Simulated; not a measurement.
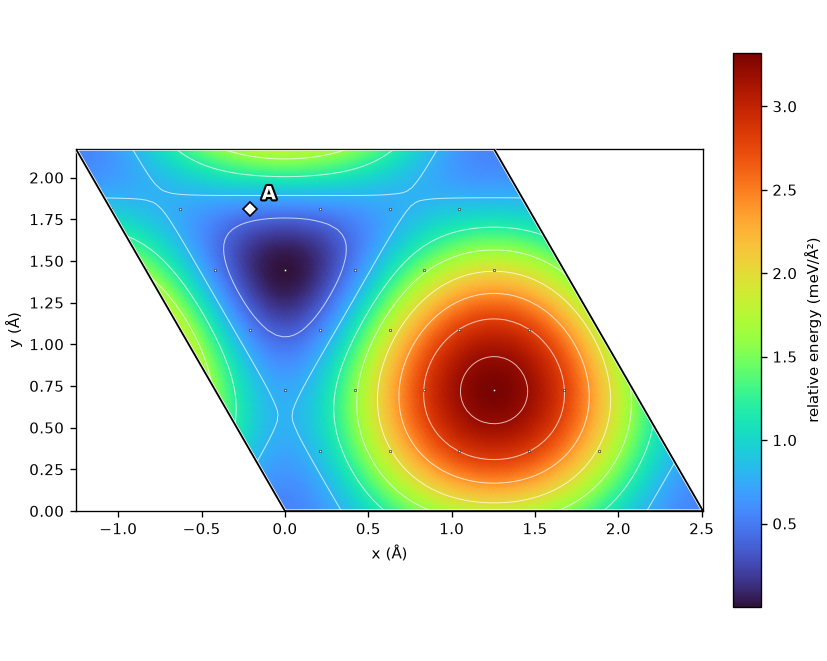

A bilayer of two BN sheets of the honeycomb type, the upper one turned by 180 degrees about the normal (4 atoms in the cell). 
- The upper layer of a bilayer is slid over the lower one; relaxed at each slide: the heights of all atoms; the origin of the map has B3 above B1.
- Places are given modulo a cell vector. The map is drawn in real space over the plane of the slide.
- The scan uses a 6 × 6 grid; 10 points were computed and 26 follow by symmetry.
- All energies are given in meV/Å² relative to the lowest grid point.
- These are results of DFT PBE+D3(BJ), scalar-relativistic, plane waves, PAW, not measurements. Settings: cutoff 420 eV, k-mesh 12×12×1, gaussian smearing 0.05 eV, no spin polarisation.

The picture shows a smooth colour map with a few white contour lines, dots at the grid points, the outline of one cell of the plane, the point A. Between grid points the surface is interpolated.

Q: Is A at rest? If not, where is it pushed?

A: A, at (2/6, 5/6) of the cell vectors, is not a stationary point. The computed force is 0.014 eV/Å in the plane, pointing down in the picture (components 0.001 and −0.014 eV/Å, for the cell of 5.45 Å², or 2.6 meV/Å² for each Å).

PAW datasets: the set soft_1.

A run of the calculation behind this (4 atoms in its input) took 5.1 min of wall time on one thread of Arm Neoverse V1. Command: `dft run input.yaml --threads 1 --pin off --max-ram 3072MiB --backend cpu --events-out ev --progress --plain --runs-dir out`. The host was shared, and the program was a development build.
